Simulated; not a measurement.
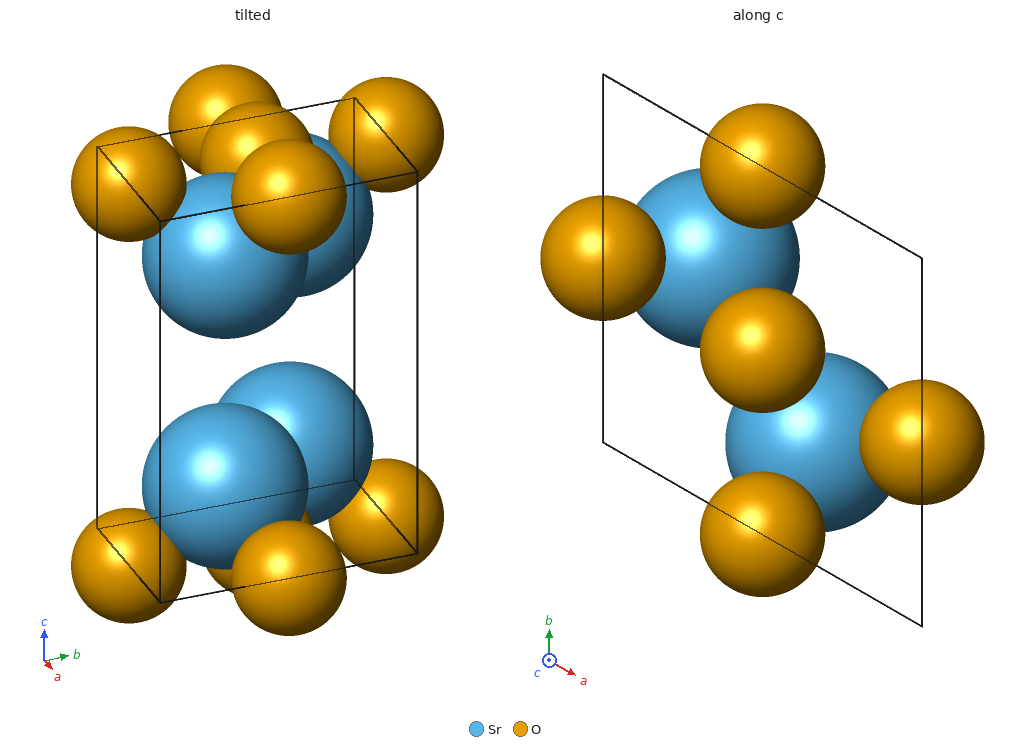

Space-filling drawing of the structure, looking slightly off an axis and along the c axis. The wireframe shows the conventional unit cell. Cell: a = 6.52 Å, b = 6.52 Å, c = 7.51 Å, α = 90.00°, β = 90.00°, γ = 120.00°.

Origin of the cell: a random cell made by a generator, so it need not be a real form of the compound. Earlier steps of the study, as a rule a relaxation of our own, may have changed the cell and positions, so they can lie some per cent off the listed ones. The program was used for an electronic-structure calculation on it.

> Describe the arrangement of the atoms.

The compound is Sr₄O₃. The symmetry is that of P6/mmm (No. 191), on a primitive hexagonal lattice. With Z = 1, the cell contains 4 Sr, 3 O. Sr is linked to three O in a trigonal pyramidal arrangement at about 2.4 Å. Each O has four Sr in a distorted square planar arrangement at about 2.4 Å.

Run with an electronic-structure code, DFT PBE, scalar-relativistic, plane waves, PAW and these settings: a plane-wave cutoff of 420 eV, 6×6×6 k-mesh, Gaussian smearing of 0.1 eV, no spin polarisation.

> What is the band gap, if any?

No gap: in this calculation bands cross the Fermi level.

> How charged are the atoms, by the Bader scheme?

Sr +1.08 e; O -1.43 e.

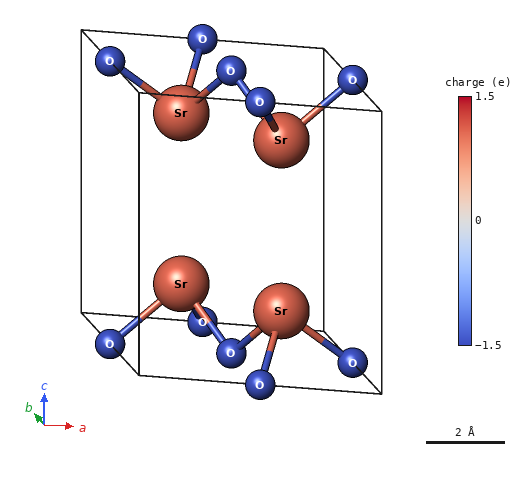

The atoms coloured by those charges. The run's cell of 7 atoms is drawn.

> Is this an equilibrium geometry for the method given?

Yes. All forces vanish to within 0.01 eV/Å. The pressure is 0.0 GPa, close to zero.

Cost: the PBE single point behind this (7 atoms in its input) took 1.9 min of wall time on one thread of Intel Xeon at 2.7 GHz, with a peak memory of 1.1 GiB. The command was `dft run input.yaml --threads 1 --pin off --max-ram 2560MiB --backend cpu --events-out ev --progress --plain --runs-dir out`. The host was shared, and the program was a development build.
